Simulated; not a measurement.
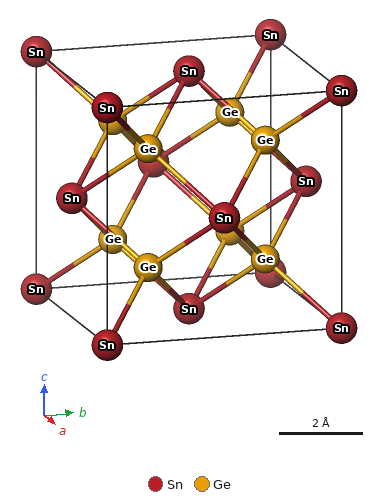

Normal modes of a crystal of SnGe₂ (a generated structure) relaxed at 40 GPa, at the zone centre. Style: ball-and-stick. Shown: the conventional cell (4 times the calculation's cell), slightly off an axis. Lengths and directions refer to the drawn axes.

These are results of an electronic-structure code, DFT LDA, scalar-relativistic, plane waves, PAW, not measurements. (plane-wave cutoff 420 eV; k-point mesh 12 × 12 × 12; occupations fermi dirac; smearing width 0.15 eV; target pressure 40 GPa; no spin polarisation)

The frequencies depend somewhat on the k-mesh and the smearing.

**List the optical modes.**

The calculation's cell holds 3 atoms, so there are 6 optical modes, in 2 levels. The optical modes span T₂g + T₁u. No level is unstable.

```csv
level,symmetry,frequency (cm⁻¹),activity
1,T₂g,199,Raman-active
2,T₁u,244,infrared-active
```

In this calculation the crystal has no gap, so free carriers would screen its infrared response.

The displacement patterns (one member of each degenerate set):

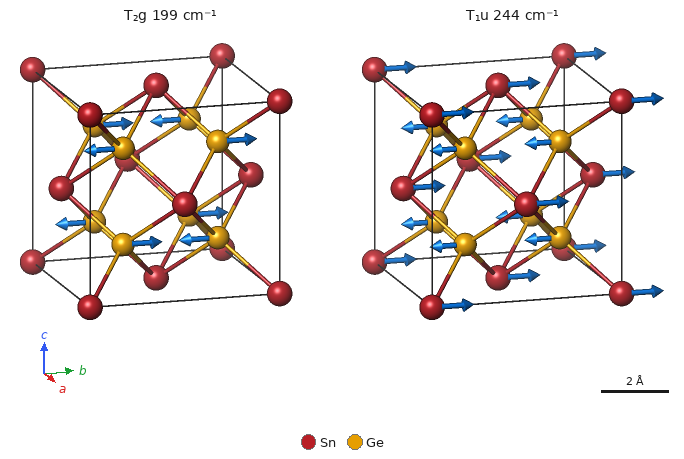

Run time: the LDA phonon run behind this took 58 s of wall time on one thread (processor not recorded). The program was a development build.
